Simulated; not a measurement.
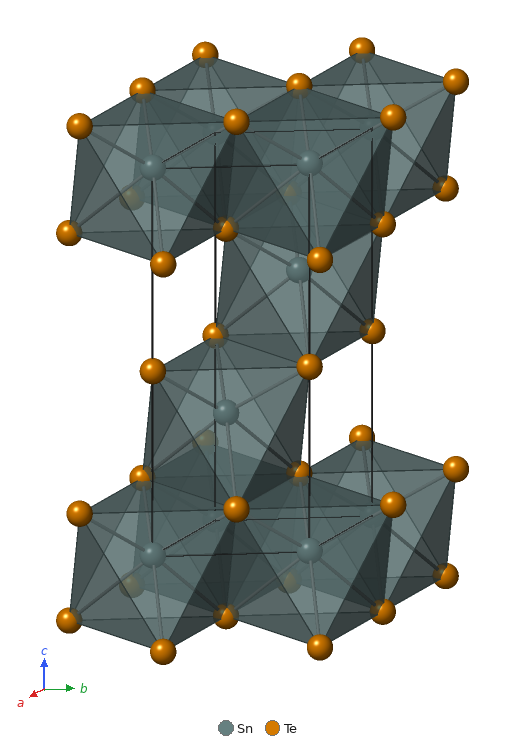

We look at a polyhedral model of the crystal slightly off an axis. The wireframe shows the conventional unit cell. Some neighbours outside the box are added.

SnTe, space group R3m (No. 160), a = 4.490 Å, b = 4.490 Å, c = 11.378 Å, α = 90.00°, β = 90.00°, γ = 120.00°. The initial geometry was a structure type filled with these elements by a generator (whether the compound takes this form wasn't checked). Earlier steps of the study may have refined or changed the cell and positions. A calculation with the program used it as input.

This one geometry was computed with an electronic-structure code (DFT, plane waves, PAW) at five levels of theory: HSE06, PBE, PBE with spin-orbit coupling, PBE0 and r2SCAN. It was relaxed beforehand with r2SCAN.

How does the band gap change with the level of theory?

PBE with spin-orbit coupling: a gap of 0.22 eV, direct; PBE: a gap of 0.35 eV, direct; r2SCAN: a gap of 0.44 eV, direct; HSE06: a gap of 0.55 eV, direct; PBE0: a gap of 1.05 eV, direct.

Collect the results in a table.

| level | cutoff (eV) | k-mesh of the run's cell | gap (eV) | pressure (GPa) |
| --- | --- | --- | --- | --- |
| HSE06 | 420 | 6×6×6 | 0.55 | -0.4 |
| PBE | 420 | 8×8×8 | 0.35 | 0.7 |
| PBE with spin-orbit coupling | 420 | 8×8×8 | 0.22 | 0.7 |
| PBE0 | 420 | 6×6×6 | 1.05 | -0.3 |
| r2SCAN | 500 | 8×8×8 | 0.44 | 0.0 |

Gaps are taken on the k-mesh or band path of each run.

Cost: 5 timed runs behind this (inputs of 2 atoms) took 4.7 to 75 s of wall time each (median 43 s), on 2 threads of AMD EPYC 7R13 (Zen 3), plus one NVIDIA H100 GPU for 3 of the runs. Of these: PBE band structure, 4.7 s on 2 threads; PBE0 single point, 75 s on one NVIDIA H100 GPU, with 2 threads. This isn't a like-for-like benchmark. The hosts were shared with other jobs. The program was a development build.
